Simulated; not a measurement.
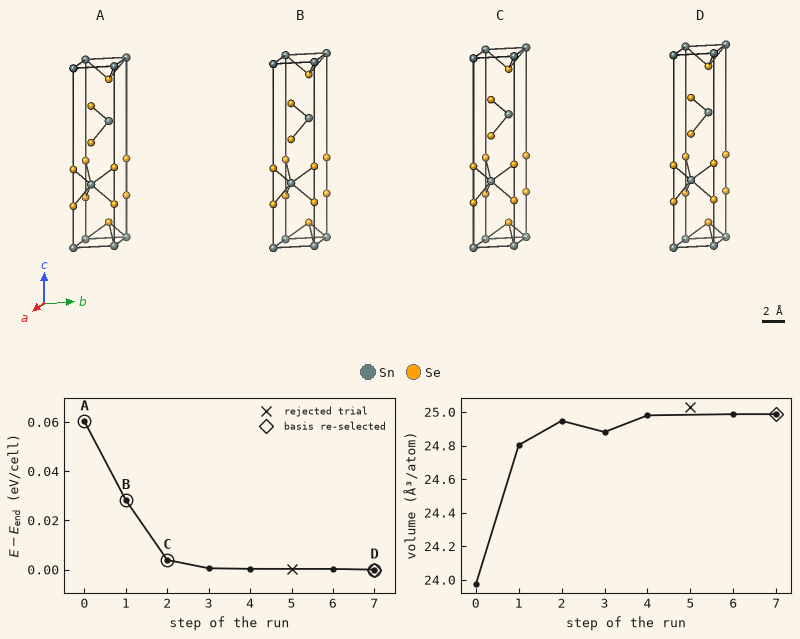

Frames of a relaxation of a crystal of SnSe$_{2}$ (built on the 3R (MoS2) bulk type), marked on the history of the run. The picture is a ball-and-stick view of the conventional cell (3 times the calculation's cell), seen slightly off an axis. Lengths and directions refer to the drawn axes.

Method: DFT, r2SCAN+rVV10, plane waves, PAW.

The input:
```yaml
crystal:
  lattice:
    - [1.921762913, 1.1095303351, 5.6214965454]
    - [-1.921762913, 1.1095303351, 5.6214965454]
    - [0.0, -2.2190606703, 5.6214965454]
  atoms:
    - { symbol: Sn, position: [-0.0009971291, -0.0009971291, -0.0009971291] }
    - { symbol: Se, position: [0.4360868799, 0.4360868799, 0.4360868799] }
    - { symbol: Se, position: [0.2315769159, 0.2315769159, 0.2315769159] }
kpoints:
  mp_grid: { grid: [8, 8, 8] }
hamiltonian:
  xc: r2scan
  dispersion: rvv10
scf:
  occupations: { method: fermi_dirac, width: 0.03 }
relax:
  f_tol: 0.01
  cell: {}
  max_steps: 120
```

Run as
```bash
dft run input.yaml --threads 2 --pin off --max-ram 20275MiB --backend cpu --events-out ev --progress --plain --runs-dir out
```

Question: What happens along the run?

Answer: The largest move relative to the cell is that of Se2, 0.15 Å along −c. By element the largest moves are Se 0.15 Å, Sn 0.01 Å. Cell: a = b 3.844 → 3.791 Å (−1.4 %), c 16.864 → 18.072 Å (+7.2 %). Volume +4.2 %. Among the contacts that change: Se2–Se3 3.106 → 3.406 Å, Sn1–Se2 2.826 → 2.780 Å, Sn1–Se3 2.795 → 2.772 Å. The space group stays R3m (No. 160). Over 5 accepted moves (7 points after the start) the energy falls by 60.3 meV per cell of the calculation. The largest force component goes from 0.3 to 0.00052 eV/Å. The pressure goes from 0.81 to 0.00 GPa. The line search rejected the trial step at point 5 of the run, counted from 0. The SCF was repeated once at an unchanged geometry on a basis and grid sized afresh for the cell, which shifted the energy by 0.3 meV per cell of the calculation at most. From step 0 to 1: Se atoms move most (0.08 Å), volume +3.5 %, energy −32.0 meV per cell of the calculation. From step 1 to 2: Se2 moves most (0.04 Å), volume +0.6 %, energy −24.3 meV per cell of the calculation. From step 2 to 7: Se2 moves most (0.02 Å), volume +0.2 %, energy −3.9 meV per cell of the calculation.

```json
{"step": "0", "E − E(0), meV/atom": "0.00", "largest force component, eV/Å": "0.3018", "pressure, GPa": "0.81", "volume, Å³/atom": "23.973", "note": ""}
{"step": "1", "E − E(0), meV/atom": "-10.67", "largest force component, eV/Å": "0.1528", "pressure, GPa": "-0.21", "volume, Å³/atom": "24.803", "note": ""}
{"step": "2", "E − E(0), meV/atom": "-18.78", "largest force component, eV/Å": "0.0371", "pressure, GPa": "-0.22", "volume, Å³/atom": "24.948", "note": ""}
{"step": "3", "E − E(0), meV/atom": "-19.90", "largest force component, eV/Å": "0.0170", "pressure, GPa": "0.27", "volume, Å³/atom": "24.881", "note": ""}
{"step": "4", "E − E(0), meV/atom": "-19.98", "largest force component, eV/Å": "0.0222", "pressure, GPa": "-0.05", "volume, Å³/atom": "24.980", "note": ""}
{"step": "5", "E − E(0), meV/atom": "-19.97", "largest force component, eV/Å": "0.0227", "pressure, GPa": "-0.01", "volume, Å³/atom": "25.032", "note": "rejected"}
{"step": "6", "E − E(0), meV/atom": "-19.99", "largest force component, eV/Å": "0.0003", "pressure, GPa": "0.00", "volume, Å³/atom": "24.987", "note": ""}
{"step": "7", "E − E(0), meV/atom": "-20.09", "largest force component, eV/Å": "0.0005", "pressure, GPa": "0.00", "volume, Å³/atom": "24.987", "note": "same geometry, new basis"}
```

Run time: the r2SCAN+rVV10 relaxation behind this (3 atoms in its input) needed 94 s on 2 threads of AMD EPYC 7R13 (Zen 3), with a peak memory of 0.88 GiB. The host was shared with other jobs. The program was a development build.
